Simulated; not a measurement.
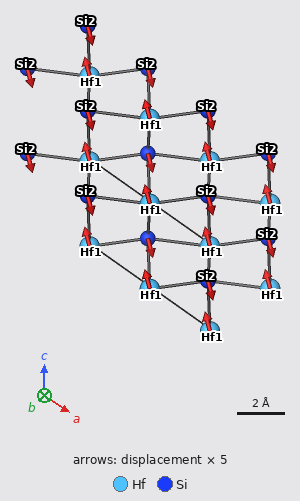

This is a relaxation of crystalline HfSi (a generated structure, set up in P1). The starting structure is drawn; red arrows show the displacements, magnified 5 times.

Style: ball-and-stick. Shown: the conventional cell (2 times the calculation's cell), repeated 1 × 1 × 2 with one cell outlined, along the b axis. Lengths and directions refer to the drawn axes.

The start is a swapped structure.

Level of theory: DFT, PAW plane waves, PBE, spin-orbit. Set-up: plane-wave cutoff 420 eV; k-point mesh 6 × 6 × 6; occupations fermi dirac; smearing width 0.1 eV; mesh shifted by (0.5, 0.5, 0.5); spin-orbit; potentials kind: paw_fr; atoms relaxed in a fixed cell; force threshold 0.03 eV/Å; at most 40 steps.

What happened in the run?

Answer. The largest moves, 0.18 Å, are those of Hf1 and Si2. Hf1 goes roughly along [−1 0 3]. Largest moves by element: Hf 0.18 Å, Si 0.18 Å. The lattice vectors keep their values. Among the contacts that change: Hf1–Si2 2.871 → 2.600 Å, Hf1–Si2 (another image) 2.353 → 2.601 Å, Hf1–Si2 (another image) 2.842 → 2.602 Å, Hf1–Si2 (another image) 2.390 → 2.602 Å. Among the angles between lasting bonds that change: Si2–Hf1–Si2 164.9° → 180.0°, Hf1–Si2–Hf1 164.9° → 180.0°, Si2–Hf1–Si2 167.8° → 180.0°. The space group (tolerance 0.01 Å) goes from P1 (No. 1) to Fm-3m (No. 225). The energy falls by 397 meV per atom in 2 accepted moves (3 points after the start). The largest force component goes from 3.4 to 0.0096 eV/Å. 1 step only repeated the SCF at the same geometry. The run took 71 s on 2 threads of Arm Neoverse V2, with other jobs on the host, peak memory 0.64 GiB.
